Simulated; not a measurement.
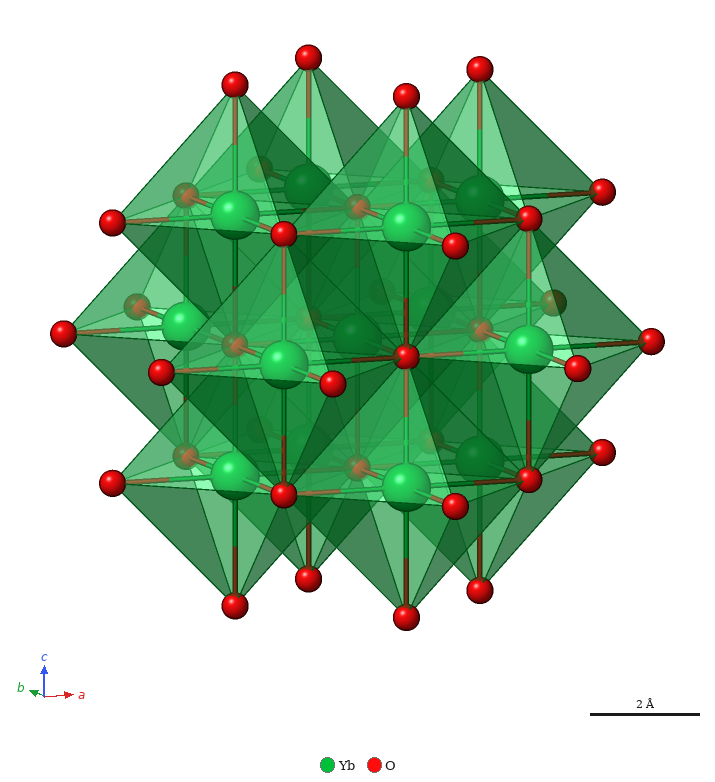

The structure as given in the input (polyhedral view of the cell 4 times as large as that of the calculation, set on its symmetry axes, seen slightly off an axis; polyhedra are completed across the faces of the cell). An atom can appear more than once, as a periodic image.

YbO: single-point calculation

- system: YbO (Fm-3m, 2 atoms in the cell)
- method: DFT PBE+U, scalar-relativistic, plane waves, PAW, Ueff = 6 eV on Yb f, no spin polarisation

The structure was built on a prototype by a generator; it need not be a known phase.

Input
```yaml
crystal:
  lattice:
    - [0.0, 2.43807275, 2.43807275]
    - [2.43807275, 0.0, 2.43807275]
    - [2.43807275, 2.43807275, 0.0]
  atoms:
    - { symbol: Yb, position: [0.5, 0.5, 0.5] }
    - { symbol: O, position: [0.0, 0.0, 0.0] }
basis:
  ecutwfc: 420
kpoints:
  mp_grid: { grid: [6, 6, 6] }
hamiltonian:
  xc: pbe
  hubbard: { sites: [{ species: Yb, l: f, u_eff: 6.0 }] }
scf:
  occupations: { method: gaussian, width: 0.1 }
output:
  forces: true
  stress: true
  eigenvalues: true
```

Machine: 8 threads of Intel Xeon (Granite Rapids), 32 GiB of memory available, shared host.

Launched with:
```bash
dft run input.yaml --threads 8 --pin off --max-ram 14336MiB --backend cpu --events-out ev --progress --plain --runs-dir out
```

Output
```
Yb: projections on atomic orbitals take those of the free atom [Kr 4d10] 4f14 5s2 5p6 5d0 6s2, of charge +0.00 (hamiltonian.pseudopotentials.projection_atoms); the dataset's partial waves leave at most 1.5e-4 of an orbital's norm unspanned inside its sphere
O: projections on atomic orbitals take those of the free atom [He] 2s2 2p4, of charge +0.00 (hamiltonian.pseudopotentials.projection_atoms); the dataset's partial waves leave at most 1.9e-8 of an orbital's norm unspanned inside its sphere
Engine: dft, x86_64-unknown-linux-gnu
Pseudopotentials: kind: paw
Pseudopotential: Yb, paw, valence charge 24, recommended cutoff 420 eV (normal), Yb.paw
Pseudopotential: O, paw, valence charge 6, recommended cutoff 420 eV (normal), O.paw
Functional definition: PBE
  parameter kappa = 0.804
  parameter beta = 0.06672455060314922
  exchange = pbe_x(kappa = kappa, mu = beta*pi^2/3)
  correlation = pbe_c(beta = beta)
Crystal: 2 atoms, lattice volume = 28.985 Å³
Basis set: ecut = 420 eV, 537 PW (Γ), exchange–correlation on 48×48×48 points (8 copies of the dense FFT grid, shifted against one another)
Bands: 19, of which v1, the nominal top of the filled ones, is band 15 counted from 1 (14 counted from 0)
Symmetry: 48 space group operations
Space group: Fm-3m (ITA 225), of the structure as read, at distance tolerance 3.1e-5 Å
k-points: 16 of 216
Non-local potential: Yb, projectors of the file, l = 0: 3, l = 1: 2, l = 2: 2, l = 3: 3
Non-local potential: O, projectors of the file, l = 0: 2, l = 1: 2, l = 2: 1
PAW form: soft (Blöchl's): semilocal exchange-correlation on the pseudo side does not see the compensation charge
PAW one-centre angular grid: Yb, 590 points (default); XC on 64 Gauss nodes
PAW one-centre angular grid: O, 110 points (default); XC on 64 Gauss nodes
Initial density: superposition of atomic densities (chi_scale 0.1, normalization cell)
Initial wavefunctions: pseudopotential atomic-orbital guess
Functional: x = pbe(κ = 0.804, μ = 0.2195149727645171), c = pbe(β = 0.06672455060314922)
SCF iter   1: F=—  HF=-14366.607526 eV  |F-HF|=—  |Δ(HF+E_count)|=         —  Δρ=1.33e-1  dr2=5.65e0  ethr=3.10e-3  ⟨swp⟩=5.5  Hψ=1504  notcnv=0
preconditioner: auto → none  [insulator: Δε(μ)=1.237 eV  Ē_g=13.401 eV  σ=0.100 eV  W_gap=1.00  n_scr=14 (ndim 8)  ℏωp=36.5 eV  f_vac=0.000  D(μ)=0.00/eV (n_scr^D=0)  ε∞_Penn≈8.4]
SCF iter   2: F=—  HF=-14365.997524 eV  |F-HF|=—  |Δ(HF+E_count)|=   6.10e-1  Δρ=1.27e-1  dr2=3.24e0  ethr=3.10e-3  ⟨swp⟩=4.5  Hψ=946  notcnv=0
SCF iter   3: F=—  HF=-14365.189245 eV  |F-HF|=—  |Δ(HF+E_count)|=   8.08e-1  Δρ=2.28e-2  dr2=1.27e-1  ethr=3.10e-3  ⟨swp⟩=2.9  Hψ=709  notcnv=0
SCF iter   4: F=—  HF=-14365.295872 eV  |F-HF|=—  |Δ(HF+E_count)|=   1.07e-1  Δρ=3.54e-2  dr2=2.69e-1  ethr=4.22e-4  ⟨swp⟩=3.1  Hψ=770  notcnv=0  recentre
SCF iter   5: F=—  HF=-14365.195623 eV  |F-HF|=—  |Δ(HF+E_count)|=   1.00e-1  Δρ=5.99e-3  dr2=1.41e-2  ethr=4.22e-4  ⟨swp⟩=3.0  Hψ=779  notcnv=0
SCF iter   6: F=—  HF=-14365.192632 eV  |F-HF|=—  |Δ(HF+E_count)|=   2.99e-3  Δρ=1.96e-3  dr2=1.41e-3  ethr=4.70e-5  ⟨swp⟩=1.2  Hψ=447  notcnv=0
SCF iter   7: F=—  HF=-14365.192261 eV  |F-HF|=—  |Δ(HF+E_count)|=   3.71e-4  Δρ=2.89e-4  dr2=9.72e-6  ethr=4.69e-6  ⟨swp⟩=2.1  Hψ=434  notcnv=0
SCF iter   8: F=—  HF=-14365.192256 eV  |F-HF|=—  |Δ(HF+E_count)|=   5.27e-6  Δρ=4.04e-5  dr2=3.61e-7  ethr=3.24e-8  ⟨swp⟩=2.4  Hψ=567  notcnv=0
SCF iter   9: F=—  HF=-14365.192256 eV  |F-HF|=—  |Δ(HF+E_count)|=   1.08e-8  Δρ=2.28e-5  dr2=1.09e-7  ethr=3.33e-10  ⟨swp⟩=8.5  Hψ=1873  notcnv=0
SCF iter  10: F=-14365.192256 eV  HF=-14365.192256 eV  |F-HF|=1.16e-8  |Δ(HF+E_count)|=   2.16e-8  Δρ=7.66e-6  dr2=1.27e-8  ethr=3.33e-10  ⟨swp⟩=4.6  Hψ=1128  notcnv=0
SCF 1 converged in 10 iterations: F = -14365.192256 eV  dr2 = 1.27e-8
  greatest PAW one-centre occupation: 0.996 electrons in one spin orbital (limit 2), on the Yb atom at site 0 (counted from 0), in its partial waves of l = 0
```

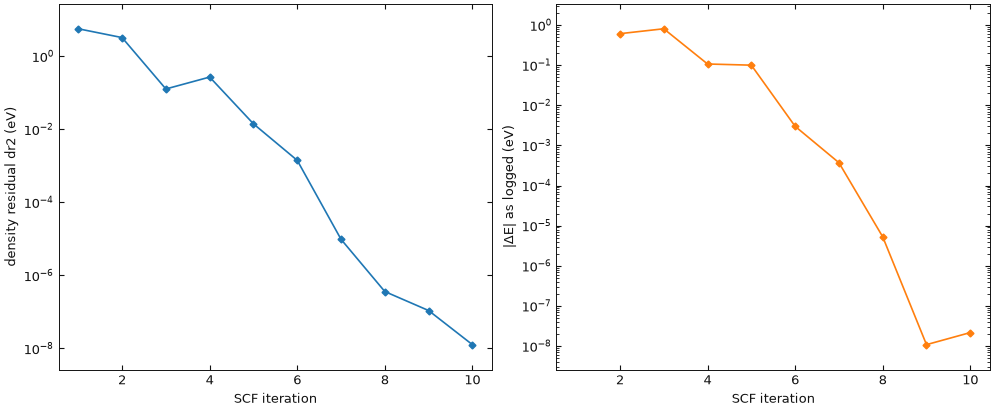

Convergence of the self-consistent field: density residual dr2 and size of the energy change against the SCF iteration. The residual comes down, with one marked jump up, by a factor of about 2, at step 4.

```
SCF converged after 10 iterations
Free energy (F): -14365.192256 eV
Harris-Foulkes:  -14365.192256 eV  (|F-HF|=1.16e-8)
Internal energy: -14365.192256 eV  (E = F + TS)
E sigma→0 (E₀):  -14365.192256 eV
Fermi energy:    15.512309 eV
--- Per-component energies (eV) ---
  E_band       = 156.427377
  E_kinetic    = 531.541933
  E_local      = -5572.256088  (includes V_loc(G=0)·N_el)
  E_nonlocal   = 610.095107
  E_hartree    = 2429.419354
  E_xc         = -238.375092
  E_vxc        = -299.312802  (∫ρ·V_xc dr)
  E_hubbard    = 0.218179  (on-site DFT+U / exact-exchange correction)
  E_vhub       = -41.344084  (the Hubbard potential's part of the band-sum identity)
  E_paw        = -7519.360812  (= ΣΔE_a)
  E_vpaw       = 68.873276  (= ΣTr[D̂ρ^β])
  E_aug_tail   = 0.002420  (compensation charges beyond the density's cutoff)
  E_ewald      = -4606.477255
  E_smearing   = -0.000000  (= −TS)
  E_closure    = -0.000000  (closes the sum)
  Σ components = -14365.192256   (vs F -14365.192256, Δ=0.00e0)
--- Forces (eV/Å), atoms counted from 1 ---
  atom   1  Yb     0.00000000    -0.00000000     0.00000000
  atom   2  O     -0.00000000     0.00000000    -0.00000000
  max |Σ_I F_I| component: 6.86e-29 eV/Å
--- Stress (GPa, compression-positive) ---
        2.566328       0.000000      -0.000000
        0.000000       2.566328      -0.000000
        0.000000      -0.000000       2.566328
  P = ⅓ Tr σ = 2.5663 GPa (25.663 kbar)
--- Band table (eV; the first three rows and the last of 16) ---
  k-point 0: bands = ["-34.1761", "-6.4760", "-6.4760", "-6.4760", "-3.1906", "11.9236", "11.9236", "11.9236", "14.2661", "14.6123", "14.6123", "14.6123", "15.0992", "15.0992", "15.0992", "16.0662", "19.2902", "19.2902", "19.2902"]
  k-point 1: bands = ["-34.1628", "-6.8782", "-6.4948", "-6.4948", "-2.7698", "11.1237", "11.7101", "11.7101", "14.2940", "14.5521", "14.5521", "14.6141", "14.8492", "14.9093", "14.9093", "17.4726", "19.1888", "19.9448", "19.9448"]
  k-point 2: bands = ["-34.1359", "-7.5010", "-6.5323", "-6.5323", "-2.1104", "9.9720", "11.2940", "11.2940", "14.3471", "14.4504", "14.4504", "14.6176", "14.6528", "14.6690", "14.6690", "19.4236", "19.9776", "21.4699", "21.4699"]
  k-point 15: bands = ["-34.1060", "-7.1309", "-6.9285", "-6.8948", "-2.5867", "11.1009", "11.5219", "11.6700", "14.4385", "14.4919", "14.5047", "14.5579", "14.5683", "14.5832", "14.7249", "17.6831", "20.9402", "22.1223", "24.8862"]
Occupation matrices written to [file]
```

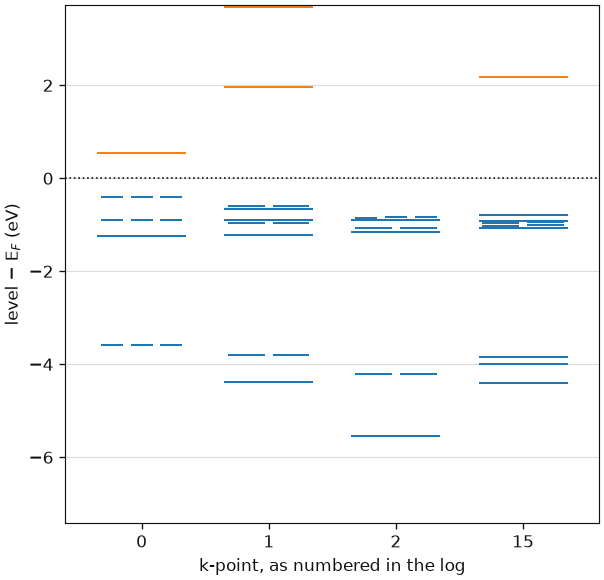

Kohn–Sham levels near the Fermi level (dotted) at the few k-points that the log prints; levels within 0.02 eV of each other stand side by side. Among these points the highest filled and lowest empty levels are 0.97 eV apart; the gap on the full mesh, 0.83 eV, has an edge at a point that isn't printed.

Results in brief

```json
{"quantity": "outcome", "value": "converged"}
{"quantity": "space group (tolerance 0.01 Å)", "value": "Fm-3m (225)"}
{"quantity": "electrons treated", "value": "30"}
{"quantity": "free energy", "value": "−14365.1923 eV"}
{"quantity": "Fermi energy", "value": "15.512 eV"}
{"quantity": "gap on the k-point mesh", "value": "0.83 eV"}
{"quantity": "pressure", "value": "2.57 GPa"}
{"quantity": "largest force (length of the vector)", "value": "under 0.001 eV/Å"}
{"quantity": "peak memory", "value": "0.33 GiB"}
```

Notes

DFT+U on an f shell has many self-consistent states, and spin–orbit coupling is left out here.

The PBE+U single point behind this (2 atoms in its input) took 0.42 s (wall time) on 8 threads of Intel Xeon 6975P-C (Granite Rapids). The machine was shared with other jobs. The program was a development build.
